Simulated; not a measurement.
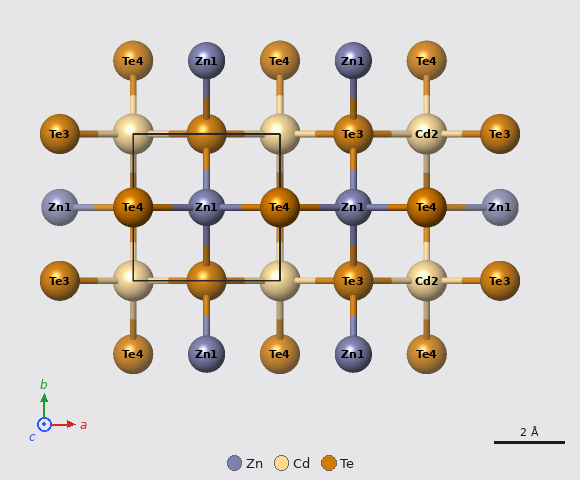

A crystal of ZnCdTe₂ (a generated structure, set up in P-4m2) (coarse preliminary run), before the relaxation. A ball-and-stick model of the cell of the calculation, repeated 2 × 1 × 1 with one cell outlined, seen along the c axis.

Theory: DFT PBE, scalar-relativistic, plane waves, PAW.

The input:
```yaml
crystal:
  lattice:
    - [4.23991181, 0.0, 0.0]
    - [0.0, 4.23991181, 0.0]
    - [0.0, 0.0, 5.99614078]
  atoms:
    - { symbol: Zn, position: [0.5, 0.5, 0.0] }
    - { symbol: Cd, position: [0.0, 0.0, 0.5] }
    - { symbol: Te, position: [0.5, 0.0, 0.75] }
    - { symbol: Te, position: [0.0, 0.5, 0.25] }
basis:
  ecutwfc: 420
kpoints:
  mp_grid: { grid: [4, 4, 4] }
hamiltonian:
  xc: pbe
scf:
  occupations: { method: gaussian, width: 0.1 }
  lower_state_search: "off"
output:
  forces: true
  stress: true
  eigenvalues: true
relax:
  adjacent_minimum: "off"
  f_tol: 0.04
  max_steps: 70
  cell: { stress_tol: 0.4 }
```

Launched with:
```bash
dft run input.yaml --threads 1 --pin off --max-ram 2560MiB --backend cpu --events-out ev --progress --plain --runs-dir out
```

Question: Predict the outcome.

Answer: The largest moves relative to the cell, 0.13 Å, are those of Te3 and Te4. Te4 goes along −c. Cd and Zn stay in place. The volume changes by +21.6 %, with a = b 4.240 → 4.529 Å (+6.8 %), c 5.996 → 6.389 Å (+6.5 %). Among the contacts that change: Cd2–Te3 2.596 → 2.846 Å, Zn1–Te3 2.596 → 2.700 Å. Bond angles that change, for instance: Zn1–Te4–Zn1 109.5° → 114.0°, Te3–Zn1–Te3 109.5° → 114.0°, Cd2–Te4–Cd2 109.5° → 105.4°. The space group stays P-4m2 (No. 115). The energy falls by 239 meV per atom in 4 accepted moves (5 points after the start). The largest force component goes from 1.7 to 0.0043 eV/Å. Pressure: 13.04 GPa at the start and 0.05 GPa at the end. At 1 point the geometry stayed and the basis and grid were re-selected for the new cell (energy shift of 1.5 meV per atom at most each time). The run took 59 s on 1 thread of Intel(R) Xeon(R) Processor @ 2.70GHz, on a shared host, peak memory 0.43 GiB.

The structure at the end:

```
Zn Cd Te
1.0
     4.52923    0.00000    0.00000
     0.00000    4.52923    0.00000
     0.00000    0.00000    6.38884
Zn Cd Te
1 1 2
Direct
  0.50000 0.50000 0.00000
  0.00000 0.00000 0.50000
  0.50000 0.00000 0.76989
  0.00000 0.50000 0.23011
```

After the run, drawn alike:

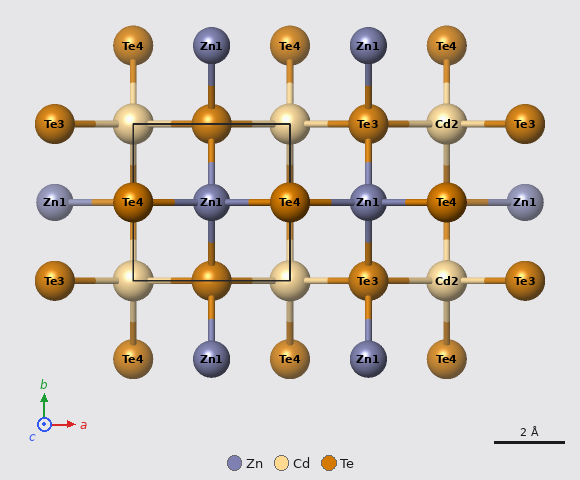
